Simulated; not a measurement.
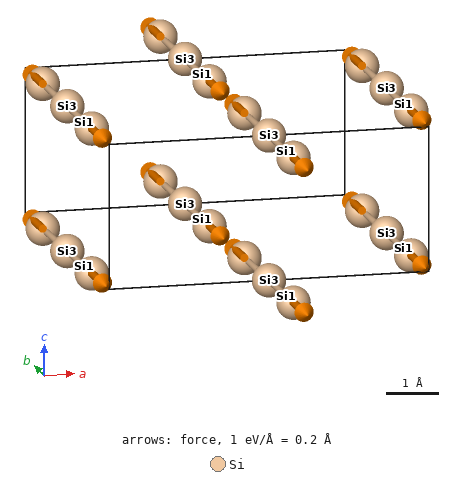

Starting geometry of solid Si (a generated structure, set up in Cmmm) (coarse preliminary run) with the computed forces as orange arrows. The picture is a ball-and-stick view of the conventional cell (2 times the calculation's cell), seen slightly off an axis. Lengths and directions refer to the drawn axes.

Level of theory: DFT PBE, scalar-relativistic, plane waves, PAW.

The input:
```yaml
crystal:
  lattice:
    - [3.22427411, -3.41598389, 0.0]
    - [3.22427411, 3.41598389, 0.0]
    - [0.0, 0.0, 2.91420091]
  atoms:
    - { symbol: Si, position: [0.79218531, 0.20781469, 0.0] }
    - { symbol: Si, position: [0.20781469, 0.79218531, 0.0] }
    - { symbol: Si, position: [0.5, 0.5, 0.0] }
basis:
  ecutwfc: 420
kpoints:
  mp_grid: { grid: [4, 4, 6] }
hamiltonian:
  xc: pbe
scf:
  occupations: { method: gaussian, width: 0.1 }
  lower_state_search: "off"
output:
  forces: true
  stress: true
  eigenvalues: true
relax:
  adjacent_minimum: "off"
  f_tol: 0.04
  max_steps: 70
  cell: { stress_tol: 0.4 }
```

Command:
```bash
dft run input.yaml --threads 1 --pin off --max-ram 2560MiB --backend cpu --events-out ev --progress --plain --runs-dir out
```

What follows when this structure is relaxed?

Answer. It isn't relaxed: the largest force vector, on Si atoms, is 5.96 eV/Å. The atoms end up moving mostly along the starting forces (cosine between the two patterns 1.00). The largest moves relative to the cell, 0.32 Å, are those of Si1 and Si2. Si1 goes along −b. The drawn cell changes as follows: a 6.449 → 4.635 Å (−28.1 %), b 6.832 → 7.859 Å (+15.0 %), c 2.914 → 2.461 Å (−15.6 %); the volume changes by −30.2 %. Near-neighbour distances that change, for instance: Si1–Si3 3.523 → 2.662 Å, Si1–Si3 (another image) 1.996 → 2.620 Å, Si1–Si2 3.275 → 2.662 Å, Si1–Si1 2.914 → 2.461 Å. The space group, which depends on the tolerance, stays Cmmm (No. 65). The energy falls by 1229 meV per atom in 10 accepted moves (12 points after the start). The largest force component goes from 6 to 0.0015 eV/Å. Pressure: 9.42 GPa at the start and −0.03 GPa at the end. The line search rejected the trial step at point 9 of the run, counted from 0. At 1 point the geometry stayed and the basis and grid were re-selected for the new cell (energy shift of 0.3 meV per atom at most each time). The run took 13 s on 1 thread of Arm Neoverse V2, on a shared host, peak memory 0.3 GiB.
